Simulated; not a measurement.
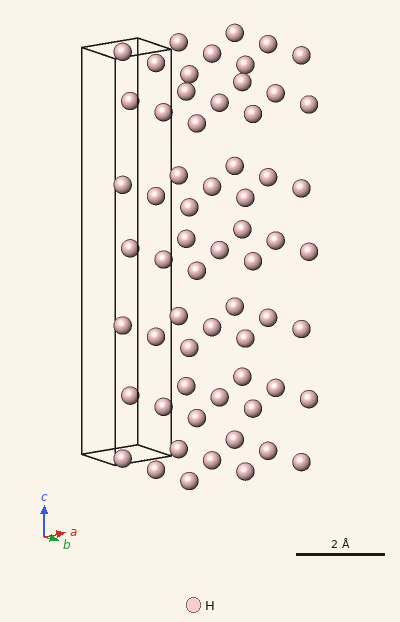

The input geometry (ball-and-stick view of the cell of the calculation, repeated 3 × 3 × 1, seen at an oblique angle). An atom can appear more than once, as a periodic image.

## Geometry relaxation, with input and output: H (part 1 of 2)

H (6 atoms in the cell), computed with DFT PBE, scalar-relativistic, plane waves, PAW, no spin polarisation.

The structure was made by a generator, so it may or may not be a known phase.

Input file:
```yaml
crystal:
  lattice:
    - [2.05432275, 0.0, 0.0]
    - [-1.02716138, 1.77909569, 0.0]
    - [0.0, 0.0, 9.33197387]
  atoms:
    - { symbol: H, position: [0.33333333, 0.66666667, 0.0] }
    - { symbol: H, position: [0.33333333, 0.66666667, 0.32713005] }
    - { symbol: H, position: [0.33333333, 0.66666667, 0.67286995] }
    - { symbol: H, position: [0.66666667, 0.33333333, 0.13783338] }
    - { symbol: H, position: [0.66666667, 0.33333333, 0.5] }
    - { symbol: H, position: [0.66666667, 0.33333333, 0.86216662] }
basis:
  ecutwfc: 420
kpoints:
  mp_grid: { grid: [12, 12, 2] }
hamiltonian:
  xc: pbe
scf:
  occupations: { method: gaussian, width: 0.1 }
  lower_state_search: "off"
output:
  forces: true
  stress: true
  eigenvalues: true
relax:
  adjacent_minimum: "off"
  f_tol: 0.04
  max_steps: 70
  cell: { stress_tol: 0.4 }
```

Run on 1 thread of Intel Xeon @ 2.50GHz (Skylake/Cascade Lake), 189 GiB of memory available, shared host.

Launched with:
```bash
dft run input.yaml --threads 1 --pin off --max-ram 2560MiB --backend cpu --events-out ev --progress --plain --runs-dir out
```

Log:
```
Engine: dft, x86_64-unknown-linux-gnu
Pseudopotentials: kind: paw
Pseudopotential: H, paw, valence charge 1, recommended cutoff 420 eV (normal), H.paw
Functional definition: PBE
  parameter kappa = 0.804
  parameter beta = 0.06672455060314922
  exchange = pbe_x(kappa = kappa, mu = beta*pi^2/3)
  correlation = pbe_c(beta = beta)
Crystal: 6 atoms, lattice volume = 34.107 Å³
Basis set: ecut = 420 eV, 673 PW (Γ), exchange–correlation on 30×30×128 points (8 copies of the dense FFT grid, shifted against one another)
Bands: 9, of which v1, the nominal top of the filled ones, is band 3 counted from 1 (2 counted from 0)
Symmetry: 12 space group operations
Space group: P-6m2 (ITA 187), of the structure as read, at distance tolerance 3.2e-5 Å
k-points: 38 of 288 (time reversal used)
Non-local potential: H, projectors of the file, l = 0: 2, l = 1: 1
PAW form: soft (Blöchl's): semilocal exchange-correlation on the pseudo side does not see the compensation charge
PAW one-centre angular grid: H, 110 points (default); XC on 64 Gauss nodes
Initial density: superposition of atomic densities (neutral atoms: chi_scale 0, normalization atom), corrected by the library's trained network
Initial wavefunctions: pseudopotential atomic-orbital guess
Functional: x = pbe(κ = 0.804, μ = 0.2195149727645171), c = pbe(β = 0.06672455060314922)
SCF iter   1: F=—  HF=-86.188997 eV  |F-HF|=—  |Δ(HF+E_count)|=         —  Δρ=3.17e-3  dr2=1.42e-2  ethr=1.77e-3  ⟨swp⟩=3.8  Hψ=1845  notcnv=0  defer=6
preconditioner: auto → none  [metal: Δε(μ)=0.061 eV  Ē_g=11.715 eV  σ=0.100 eV  W_gap=0.33  n_scr=6 (ndim 8)  ℏωp=15.6 eV  f_vac=0.000  D(μ)=0.90/eV (n_scr^D=6)  sad-step TF]
SCF iter   2: F=—  HF=-86.192782 eV  |F-HF|=—  |Δ(HF+E_count)|=   3.78e-3  Δρ=2.65e-3  dr2=9.56e-3  ethr=2.37e-4  ⟨swp⟩=1.0  Hψ=646  notcnv=0  defer=6
SCF iter   3: F=—  HF=-86.193197 eV  |F-HF|=—  |Δ(HF+E_count)|=   4.15e-4  Δρ=7.97e-4  dr2=1.48e-4  ethr=1.59e-4  ⟨swp⟩=1.0  Hψ=331  notcnv=0  defer=7
SCF iter   4: F=—  HF=-86.193397 eV  |F-HF|=—  |Δ(HF+E_count)|=   2.01e-4  Δρ=4.97e-4  dr2=4.85e-4  ethr=2.47e-6  ⟨swp⟩=1.3  Hψ=345  notcnv=0  defer=7
SCF iter   5: F=—  HF=-86.193377 eV  |F-HF|=—  |Δ(HF+E_count)|=   2.04e-5  Δρ=6.34e-5  dr2=4.11e-6  ethr=2.47e-6  ⟨swp⟩=1.0  Hψ=331  notcnv=0  defer=7
SCF iter   6: F=—  HF=-86.193379 eV  |F-HF|=—  |Δ(HF+E_count)|=   2.42e-6  Δρ=1.58e-5  dr2=1.95e-7  ethr=6.85e-8  ⟨swp⟩=1.2  Hψ=340  notcnv=0  defer=7
SCF iter   7: F=-86.193379 eV  HF=-86.193379 eV  |F-HF|=7.23e-9  |Δ(HF+E_count)|=   2.81e-8  Δρ=2.83e-6  dr2=2.40e-9  ethr=1.67e-9  ⟨swp⟩=4.9  Hψ=1168  notcnv=0
SCF 1 converged in 7 iterations: F = -86.193379 eV  dr2 = 2.40e-9
  greatest PAW one-centre occupation: 0.214 electrons in one spin orbital (limit 2), on the H atom at site 0 (counted from 0), in its partial waves of l = 0
relax step   1: F+E_penalty+E_count = -86.19337934 eV  Δ(F+E_penalty+E_count) = +0.000e0 eV  max|allowed force component| = 6.973e-1 eV/Å  Δτ_max = 0.0000 Å  P = -23.084 GPa  Ω = 34.107 Å³  (7 SCF iters, dr2 threshold 1.00e-7 eV, accepted)
Crystal: 6 atoms, lattice volume = 30.087 Å³
Basis set: ecut = 420 eV, 587 PW (Γ), exchange–correlation on 30×30×128 points (8 copies of the dense FFT grid, shifted against one another)
Initial density: handed on by an earlier stage of this run
Initial wavefunctions: those handed on with the density
iter 1 solved again at ethr=1.83e-3 eV; its pass at ethr=3.10e-3 eV (dr2=1.10e-1 eV) is discarded
SCF iter   1: F=—  HF=-86.889952 eV  |F-HF|=—  |Δ(HF+E_count)|=         —  Δρ=8.17e-3  dr2=1.10e-1  ethr=1.83e-3  ⟨swp⟩=1.1  Hψ=2566  notcnv=0
preconditioner: auto → none  [metal: Δε(μ)=0.104 eV  Ē_g=12.796 eV  σ=0.100 eV  W_gap=0.49  n_scr=4 (ndim 8)  ℏωp=16.6 eV  f_vac=0.000  D(μ)=1.69/eV (n_scr^D=8)]
SCF iter   2: F=—  HF=-86.885283 eV  |F-HF|=—  |Δ(HF+E_count)|=   4.67e-3  Δρ=3.70e-3  dr2=5.09e-2  ethr=1.83e-3  ⟨swp⟩=1.0  Hψ=343  notcnv=0
SCF iter   3: F=—  HF=-86.883336 eV  |F-HF|=—  |Δ(HF+E_count)|=   1.95e-3  Δρ=2.41e-3  dr2=4.71e-3  ethr=8.49e-4  ⟨swp⟩=1.0  Hψ=494  notcnv=0
SCF iter   4: F=—  HF=-86.883284 eV  |F-HF|=—  |Δ(HF+E_count)|=   5.24e-5  Δρ=1.20e-3  dr2=8.80e-4  ethr=7.85e-5  ⟨swp⟩=1.0  Hψ=331  notcnv=0
SCF iter   5: F=—  HF=-86.883290 eV  |F-HF|=—  |Δ(HF+E_count)|=   6.47e-6  Δρ=2.22e-4  dr2=4.12e-5  ethr=1.47e-5  ⟨swp⟩=1.0  Hψ=312  notcnv=0
SCF iter   6: F=—  HF=-86.883290 eV  |F-HF|=—  |Δ(HF+E_count)|=   1.48e-7  Δρ=2.46e-5  dr2=3.17e-7  ethr=1.00e-8  ⟨swp⟩=3.6  Hψ=1265  notcnv=0
SCF iter   7: F=-86.883290 eV  HF=-86.883290 eV  |F-HF|=6.91e-9  |Δ(HF+E_count)|=   2.50e-8  Δρ=2.23e-6  dr2=7.70e-9  ethr=5.28e-9  ⟨swp⟩=1.9  Hψ=912  notcnv=0
SCF 2 converged in 7 iterations: F = -86.883290 eV  dr2 = 7.70e-9
[... from here on the iterations of each SCF are left out, up to the last one ...]
relax step   2: F+E_penalty+E_count = -86.88329018 eV  Δ(F+E_penalty+E_count) = -6.899e-1 eV  max|allowed force component| = 7.264e-1 eV/Å  Δτ_max = 0.0632 Å  P = -22.187 GPa  Ω = 30.087 Å³  energy of the carried Pulay correction = +6.718e-3 eV  (7 SCF iters, dr2 threshold 6.00e-7 eV, accepted)
Crystal: 6 atoms, lattice volume = 26.763 Å³
Basis set: ecut = 420 eV, 539 PW (Γ), exchange–correlation on 30×30×128 points (8 copies of the dense FFT grid, shifted against one another)
preconditioner: auto → none  [insulator: Δε(μ)=0.131 eV  Ē_g=13.936 eV  σ=0.100 eV  W_gap=0.60  n_scr=4 (ndim 8)  ℏωp=17.6 eV  f_vac=0.000  D(μ)=0.86/eV (n_scr^D=6)  ε∞_Penn≈2.6]
SCF 3 converged in 7 iterations: F = -87.499907 eV  dr2 = 8.24e-9
relax step   3: F+E_penalty+E_count = -87.49990660 eV  Δ(F+E_penalty+E_count) = -6.166e-1 eV  max|allowed force component| = 8.484e-1 eV/Å  Δτ_max = 0.0680 Å  P = -19.389 GPa  Ω = 26.763 Å³  energy of the carried Pulay correction = +1.295e-2 eV  (7 SCF iters, dr2 threshold 6.00e-7 eV, accepted)
Crystal: 6 atoms, lattice volume = 24.416 Å³
Basis set: ecut = 420 eV, 501 PW (Γ), exchange–correlation on 30×30×128 points (8 copies of the dense FFT grid, shifted against one another)
preconditioner: auto → none  [metal: Δε(μ)=0.064 eV  Ē_g=14.968 eV  σ=0.100 eV  W_gap=0.35  n_scr=4 (ndim 8)  ℏωp=18.4 eV  f_vac=0.000  D(μ)=0.49/eV (n_scr^D=4)]
SCF 4 converged in 6 iterations: F = -87.980436 eV  dr2 = 1.07e-8
relax step   4: F+E_penalty+E_count = -87.98043573 eV  Δ(F+E_penalty+E_count) = -4.805e-1 eV  max|allowed force component| = 7.556e-1 eV/Å  Δτ_max = 0.0798 Å  P = -15.019 GPa  Ω = 24.416 Å³  energy of the carried Pulay correction = +1.778e-2 eV  (6 SCF iters, dr2 threshold 6.00e-7 eV, accepted)
Crystal: 6 atoms, lattice volume = 22.063 Å³
Basis set: ecut = 420 eV, 415 PW (Γ), exchange–correlation on 30×30×128 points (8 copies of the dense FFT grid, shifted against one another)
preconditioner: auto → none  [insulator: Δε(μ)=0.229 eV  Ē_g=16.167 eV  σ=0.100 eV  W_gap=0.75  n_scr=4 (ndim 8)  ℏωp=19.4 eV  f_vac=0.000  D(μ)=0.42/eV (n_scr^D=4)  ε∞_Penn≈2.4]
SCF 5 converged in 6 iterations: F = -88.316741 eV  dr2 = 3.35e-7
relax step   5: F+E_penalty+E_count = -88.31674066 eV  Δ(F+E_penalty+E_count) = -3.363e-1 eV  max|allowed force component| = 7.410e-1 eV/Å  Δτ_max = 0.1109 Å  P = -7.864 GPa  Ω = 22.063 Å³  energy of the carried Pulay correction = +2.302e-2 eV  (6 SCF iters, dr2 threshold 6.00e-7 eV, accepted)
Crystal: 6 atoms, lattice volume = 21.363 Å³
Basis set: ecut = 420 eV, 379 PW (Γ), exchange–correlation on 30×30×128 points (8 copies of the dense FFT grid, shifted against one another)
preconditioner: auto → none  [insulator: Δε(μ)=0.484 eV  Ē_g=16.802 eV  σ=0.100 eV  W_gap=0.80  n_scr=4 (ndim 8)  ℏωp=19.7 eV  f_vac=0.000  D(μ)=0.44/eV (n_scr^D=4)  ε∞_Penn≈2.4]
the search or the solves at the SCF's close seem to have found levels that the self-consistency loop had missed (the run counts 1). By its estimate they hold under 1e-12 electrons; where the run keeps them, the occupations were computed again with them
SCF 6 converged in 7 iterations: F = -88.557077 eV  dr2 = 5.38e-7
relax step   6: F+E_penalty+E_count = -88.55707671 eV  Δ(F+E_penalty+E_count) = -2.403e-1 eV  max|allowed force component| = 9.876e-1 eV/Å  Δτ_max = 0.2000 Å  P = -0.416 GPa  Ω = 21.363 Å³  energy of the carried Pulay correction = +2.466e-2 eV  (7 SCF iters, dr2 threshold 6.00e-7 eV, accepted)
Crystal: 6 atoms, lattice volume = 21.288 Å³
preconditioner: auto → none  [metal: Δε(μ)=0.078 eV  Ē_g=17.147 eV  σ=0.100 eV  W_gap=0.42  n_scr=4 (ndim 8)  ℏωp=19.7 eV  f_vac=0.000  D(μ)=0.60/eV (n_scr^D=4)]
SCF 7 converged in 6 iterations: F = -88.668333 eV  dr2 = 8.91e-8
relax step   7: F+E_penalty+E_count = -88.66833326 eV  Δ(F+E_penalty+E_count) = -1.113e-1 eV  max|allowed force component| = 3.844e-1 eV/Å  Δτ_max = 0.1960 Å  P = +4.438 GPa  Ω = 21.288 Å³  energy of the carried Pulay correction = +2.484e-2 eV  (6 SCF iters, dr2 threshold 6.00e-7 eV, accepted)
Crystal: 6 atoms, lattice volume = 22.515 Å³
Basis set: ecut = 420 eV, 449 PW (Γ), exchange–correlation on 30×30×128 points (8 copies of the dense FFT grid, shifted against one another)
preconditioner: auto → none  [metal: Δε(μ)=0.023 eV  Ē_g=16.184 eV  σ=0.100 eV  W_gap=0.13  n_scr=4 (ndim 8)  ℏωp=19.2 eV  f_vac=0.000  D(μ)=0.78/eV (n_scr^D=4)]
SCF 8 converged in 7 iterations: F = -88.581701 eV  dr2 = 1.36e-7
relax step   8: F+E_penalty+E_count = -88.58170132 eV  Δ(F+E_penalty+E_count) = +8.663e-2 eV  max|allowed force component| = 1.688e-1 eV/Å  Δτ_max = 0.1634 Å  P = -6.172 GPa  Ω = 22.515 Å³  energy of the carried Pulay correction = +2.198e-2 eV  (7 SCF iters, dr2 threshold 6.00e-7 eV, rejected (line search))
Crystal: 6 atoms, lattice volume = 22.004 Å³
Basis set: ecut = 420 eV, 391 PW (Γ), exchange–correlation on 30×30×128 points (8 copies of the dense FFT grid, shifted against one another)
preconditioner: auto → none  [metal: Δε(μ)=0.070 eV  Ē_g=16.741 eV  σ=0.100 eV  W_gap=0.38  n_scr=4 (ndim 8)  ℏωp=19.4 eV  f_vac=0.000  D(μ)=0.68/eV (n_scr^D=4)]
the search or the solves at the SCF's close seem to have found levels that the self-consistency loop had missed (the run counts 3). By its estimate they hold under 1e-12 electrons; where the run keeps them, the occupations were computed again with them
SCF 9 converged in 8 iterations: F = -88.706907 eV  dr2 = 1.00e-10
relax step   9: F+E_penalty+E_count = -88.70690665 eV  Δ(F+E_penalty+E_count) = -3.857e-2 eV  max|allowed force component| = 8.534e-2 eV/Å  Δτ_max = 0.0528 Å  P = +0.188 GPa  Ω = 22.004 Å³  energy of the carried Pulay correction = +2.316e-2 eV  (8 SCF iters, accepted)
Crystal: 6 atoms, lattice volume = 22.169 Å³
preconditioner: auto → none  [insulator: Δε(μ)=0.165 eV  Ē_g=16.667 eV  σ=0.100 eV  W_gap=0.74  n_scr=4 (ndim 8)  ℏωp=19.3 eV  f_vac=0.000  D(μ)=0.63/eV (n_scr^D=4)  ε∞_Penn≈2.3]
the search or the solves at the SCF's close seem to have found levels that the self-consistency loop had missed (the run counts 6). By its estimate they hold under 1e-12 electrons; where the run keeps them, the occupations were computed again with them
SCF 10 converged in 6 iterations: F = -88.708562 eV  dr2 = 2.47e-11
relax step  10: F+E_penalty+E_count = -88.70856204 eV  Δ(F+E_penalty+E_count) = -1.655e-3 eV  max|allowed force component| = 2.612e-2 eV/Å  Δτ_max = 0.0165 Å  P = +0.310 GPa  Ω = 22.169 Å³  energy of the carried Pulay correction = +2.277e-2 eV  (6 SCF iters, dr2 threshold 6.00e-7 eV, accepted)
Crystal: 6 atoms, lattice volume = 22.588 Å³
Basis set: ecut = 420 eV, 393 PW (Γ), exchange–correlation on 30×30×128 points (8 copies of the dense FFT grid, shifted against one another)
preconditioner: auto → none  [insulator: Δε(μ)=0.374 eV  Ē_g=16.631 eV  σ=0.100 eV  W_gap=0.82  n_scr=4 (ndim 8)  ℏωp=19.1 eV  f_vac=0.000  D(μ)=0.47/eV (n_scr^D=4)  ε∞_Penn≈2.3]
SCF 11 converged in 6 iterations: F = -88.700090 eV  dr2 = 2.40e-8
relax step  11: F+E_penalty+E_count = -88.70009028 eV  Δ(F+E_penalty+E_count) = +8.472e-3 eV  max|allowed force component| = 1.730e-1 eV/Å  Δτ_max = 0.0556 Å  P = +1.783 GPa  Ω = 22.588 Å³  energy of the carried Pulay correction = +2.181e-2 eV  (6 SCF iters, dr2 threshold 6.00e-7 eV, rejected (line search))
Crystal: 6 atoms, lattice volume = 22.623 Å³
Basis set: ecut = 420 eV, 403 PW (Γ), exchange–correlation on 30×30×128 points (8 copies of the dense FFT grid, shifted against one another)
preconditioner: auto → none  [insulator: Δε(μ)=0.253 eV  Ē_g=16.508 eV  σ=0.100 eV  W_gap=0.76  n_scr=4 (ndim 8)  ℏωp=19.1 eV  f_vac=0.000  D(μ)=0.42/eV (n_scr^D=4)  ε∞_Penn≈2.3]
the search or the solves at the SCF's close seem to have found levels that the self-consistency loop had missed (the run counts 15). By its estimate they hold under 1e-12 electrons; where the run keeps them, the occupations were computed again with them
SCF 12 converged in 7 iterations: F = -88.709154 eV  dr2 = 1.14e-9
relax step  12: F+E_penalty+E_count = -88.70915372 eV  Δ(F+E_penalty+E_count) = -5.917e-4 eV  max|allowed force component| = 2.332e-2 eV/Å  Δτ_max = 0.0236 Å  P = -0.038 GPa  Ω = 22.623 Å³  energy of the carried Pulay correction = +2.173e-2 eV  (7 SCF iters, accepted)
Basis set: ecut = 420 eV, 403 PW (Γ), exchange–correlation on 30×30×108 points (8 copies of the dense FFT grid, shifted against one another)
Initial wavefunctions: pseudopotential atomic-orbital guess (no wavefunctions were taken with the density)
preconditioner: auto → none  [insulator: Δε(μ)=0.293 eV  Ē_g=16.523 eV  σ=0.100 eV  W_gap=0.87  n_scr=4 (ndim 8)  ℏωp=19.1 eV  f_vac=0.000  D(μ)=0.49/eV (n_scr^D=4)  ε∞_Penn≈2.3]
SCF 13 converged in 6 iterations: F = -88.698114 eV  dr2 = 1.49e-11
relax step  13: F+E_penalty+E_count = -88.69811445 eV  Δ(F+E_penalty+E_count) = +1.104e-2 eV  max|allowed force component| = 2.407e-2 eV/Å  Δτ_max = 0.0000 Å  P = -0.327 GPa  Ω = 22.623 Å³  stress off target by 4.38e-1 GPa  SCF on the basis re-selected at this cell (its energy is not comparable with the rows above)  (6 SCF iters)
basis re-selected at this cell: Δ(F+E_penalty+E_count) = +1.104e-2 eV, ΔP = -0.289 GPa vs the last step (what re-selecting the basis moved, of the pressure what is left beyond the Pulay correction that the steps carried, after the strain that the cell walked since its last selection, with what the two solves' SCF thresholds leave and, on support functions, any second-order correction that the steps lacked; it is no measure of the basis error at this ecutwfc). The dense FFT grid was sized anew with the basis: this SCF ran on 15×15×54 points, the steps before it on 15×15×64, so part of this shift can come from that change (see relax.cell in the input reference). This SCF's stress stands 4.38e-1 GPa from its target on what of the cell is left free (relax.cell.stress_tol is 4.00e-1 GPa) and its largest allowed force component is 2.41e-2 eV/Å (relax.f_tol is 4.00e-2 eV/Å): not within both, so this SCF does not close the relaxation
Crystal: 6 atoms, lattice volume = 22.428 Å³
Basis set: ecut = 420 eV, 391 PW (Γ), exchange–correlation on 30×30×108 points (8 copies of the dense FFT grid, shifted against one another)
preconditioner: auto → none  [insulator: Δε(μ)=0.298 eV  Ē_g=16.597 eV  σ=0.100 eV  W_gap=0.85  n_scr=4 (ndim 8)  ℏωp=19.2 eV  f_vac=0.000  D(μ)=0.50/eV (n_scr^D=4)  ε∞_Penn≈2.3]
the search or the solves at the SCF's close seem to have found levels that the self-consistency loop had missed (the run counts 9). By its estimate they hold under 1e-12 electrons; where the run keeps them, the occupations were computed again with them
SCF 14 converged in 6 iterations: F = -88.698936 eV  dr2 = 3.49e-12
  greatest PAW one-centre occupation: 0.268 electrons in one spin orbital (limit 2), on the H atom at site 4 (counted from 0), in its partial waves of l = 0
relax step  14: F+E_penalty+E_count = -88.69893642 eV  Δ(F+E_penalty+E_count) = -8.220e-4 eV  max|allowed force component| = 1.257e-2 eV/Å  Δτ_max = 0.0078 Å  P = +0.077 GPa  Ω = 22.428 Å³  energy of the carried Pulay correction = +6.073e-4 eV  (6 SCF iters, dr2 threshold 4.80e-7 eV, accepted)
iter 1 solved again at ethr=4.41e-8 eV; its pass at ethr=3.10e-3 eV (dr2=2.65e-6 eV) is discarded
SCF iter   1: F=—  HF=-88.698333 eV  |F-HF|=—  |Δ(HF+E_count)|=         —  Δρ=4.39e-5  dr2=4.19e-8  ethr=4.41e-8  ⟨swp⟩=2.0  Hψ=2719  notcnv=0
preconditioner: auto → none  [insulator: Δε(μ)=0.305 eV  Ē_g=16.596 eV  σ=0.100 eV  W_gap=0.88  n_scr=4 (ndim 8)  ℏωp=19.2 eV  f_vac=0.000  D(μ)=0.50/eV (n_scr^D=4)  ε∞_Penn≈2.3]
SCF iter   2: F=—  HF=-88.698333 eV  |F-HF|=—  |Δ(HF+E_count)|=   5.75e-7  Δρ=2.26e-5  dr2=1.10e-8  ethr=6.99e-10  ⟨swp⟩=2.0  Hψ=456  notcnv=0
iter 3 did not close the SCF: its close was put off for the readings that it lacked (scf_convergence_deferred on its scf_iter line)
SCF iter   3: F=-88.698333 eV  HF=-88.698333 eV  |F-HF|=1.23e-11  |Δ(HF+E_count)|=   7.87e-8  Δρ=2.54e-7  dr2=6.64e-12  ethr=1.83e-10  ⟨swp⟩=2.0  Hψ=457  notcnv=0
iter 4 did not close the SCF: its close was put off for the readings that it lacked (scf_convergence_deferred on its scf_iter line)
SCF iter   4: F=-88.698333 eV  HF=-88.698333 eV  |F-HF|=1.41e-12  |Δ(HF+E_count)|=  1.32e-11  Δρ=8.15e-8  dr2=5.40e-13  ethr=1.00e-12  ⟨swp⟩=1.0  Hψ=342  notcnv=0
iter 5 did not close the SCF: its close was put off for the readings that it lacked (scf_convergence_deferred on its scf_iter line)
SCF iter   5: F=-88.698333 eV  HF=-88.698333 eV  |F-HF|=1.85e-13  |Δ(HF+E_count)|=  1.61e-12  Δρ=1.07e-8  dr2=1.73e-13  ethr=1.00e-12  ⟨swp⟩=1.0  Hψ=342  notcnv=0
iter 6 did not close the SCF: its close was put off for the readings that it lacked (scf_convergence_deferred on its scf_iter line)
SCF iter   6: F=-88.698333 eV  HF=-88.698333 eV  |F-HF|=1.42e-14  |Δ(HF+E_count)|=  4.26e-14  Δρ=3.01e-9  dr2=2.08e-15  ethr=1.00e-12  ⟨swp⟩=1.0  Hψ=342  notcnv=0
SCF iter   7: F=-88.698333 eV  HF=-88.698333 eV  |F-HF|=4.26e-14  |Δ(HF+E_count)|=  1.42e-14  Δρ=1.04e-9  dr2=1.08e-16  ethr=1.00e-12  ⟨swp⟩=1.0  Hψ=836  notcnv=0
SCF 15 converged in 7 iterations: F = -88.698333 eV  dr2 = 1.08e-16
relax step  15: F+E_penalty+E_count = -88.69833339 eV  Δ(F+E_penalty+E_count) = +6.030e-4 eV  max|allowed force component| = 1.259e-2 eV/Å  Δτ_max = 0.0000 Å  P = +0.062 GPa  Ω = 22.428 Å³  stress off target by 2.02e-1 GPa  SCF on the basis re-selected at this cell (its energy is not comparable with the rows above)  (7 SCF iters)
```

Time and hardware: the PBE cell relaxation behind this (6 atoms in its input) needed 34 s of wall time on one thread of Intel Xeon at 2.5 GHz (Skylake/Cascade Lake). The machine was shared, so the time is rough. The program was a development build.
